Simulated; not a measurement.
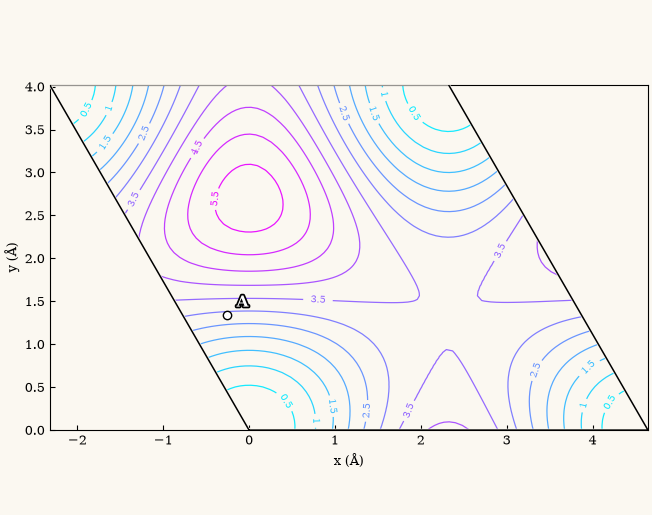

A bilayer of two InSb sheets of the honeycomb type (4 atoms in the cell). The upper layer of a bilayer is slid over the lower one; relaxed at each slide: nothing; the origin of the map has Sb4 above In1; the distance between the facing planes is held at 4.10 Å. Places are given modulo a cell vector. The map is drawn in real space over the plane of the slide. Grid: 9 × 9 points; 19 points were computed and 62 follow by symmetry. Energies: meV/Å², counted from the lowest grid point. At a held distance the lowest stacking need not be the one that binds best once the distance relaxes. Level of theory: DFT PBE+D3(BJ), scalar-relativistic, plane waves, PAW. Settings: cutoff 420 eV, k-mesh 6×6×1, gaussian smearing 0.05 eV, no spin polarisation.

Drawn: contour lines labelled in meV/Å², the outline of one cell of the plane, the point A. Between grid points the surface is interpolated.

### Is A at rest? If not, where is it pushed?

A, at (1/9, 3/9) of the cell vectors, is not a stationary point. The computed force is 0.062 eV/Å in the plane, pointing down in the picture (components 0.004 and −0.062 eV/Å, for the cell of 18.69 Å², or 3.3 meV/Å² for each Å).

PAW datasets: the set soft_1.

Timing: the run behind this (4 atoms in its input) took 2 min (wall time) on one thread of AMD EPYC 9R45 (Zen 5). Launch command: `dft run input.yaml --threads 1 --pin off --max-ram 3072MiB --backend cpu --events-out ev --progress --plain --runs-dir out`. The host was shared, and the program was a development build.
